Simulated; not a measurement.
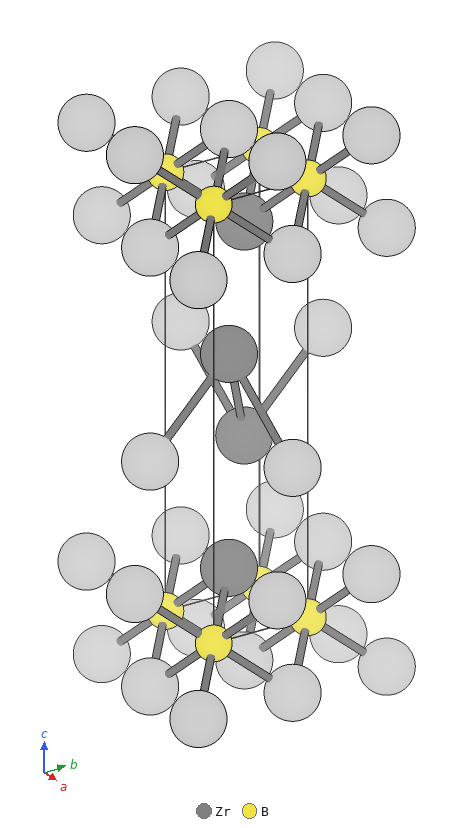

This ball-and-stick model is shown slightly off an axis. The conventional unit cell is drawn as a box. Atoms of adjacent cells appear where they bond to atoms in the box, in fainter colours. Cell: a = 3.37 Å, b = 3.37 Å, c = 10.50 Å, α = 90.00°, β = 90.00°, γ = 120.00°.

The structure comes from a structure type filled with these elements by a generator (whether the compound takes this form wasn't checked). Earlier steps of the study may have refined or changed the cell and positions. It was run through an electronic-structure code as a DFT input.

**Characterise what is shown.**

This is Zr$_{4}$B. The structure has P-3m1 (No. 164) symmetry and a primitive hexagonal lattice. The cell has 5 atoms, namely 4 Zr, 1 B. About every B there are six Zr in an octahedral arrangement at about 2.4 Å. Zr takes two kinds of site: 2d with three B in a trigonal pyramidal arrangement at about 2.4 Å; 2d with three Zr in a trigonal pyramidal arrangement at about 3.1 Å. Some metal-metal contacts may not be counted. The contacts within bonding distance build Zr2B and Zr layers parallel to (001).

All computed values are from DFT PBE, scalar-relativistic, plane waves, PAW. Settings: a kinetic-energy cutoff of 420 eV, a 12×12×4 sampling of the Brillouin zone, Gaussian smearing of 0.1 eV, no spin polarisation.

**How large a gap does the method give, if there is one?**

No gap: in this calculation bands cross the Fermi level.

**Predict the Bader charges.**

Zr -0.17 to +1.11 e; B -1.89 e.

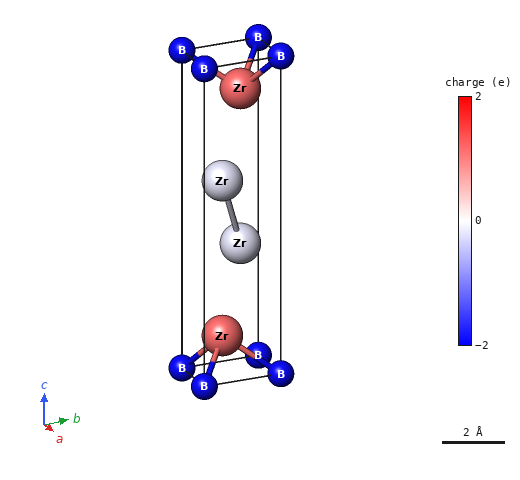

The atoms coloured by those charges. The run's cell of 5 atoms is drawn.

**Do the forces and the stress vanish for this geometry?**

Yes. All forces vanish to within 0.01 eV/Å. The pressure is 0.0 GPa, close to zero.

Run time: the PBE single point behind this (5 atoms in its input) needed 92 s of wall time on one thread of Intel Xeon Platinum 8259CL (Skylake/Cascade Lake), with a peak memory of 0.63 GiB. Command: `dft run input.yaml --threads 1 --pin off --max-ram 2560MiB --backend cpu --events-out ev --progress --plain --runs-dir out`. The host was shared with other jobs. The program was a development build.
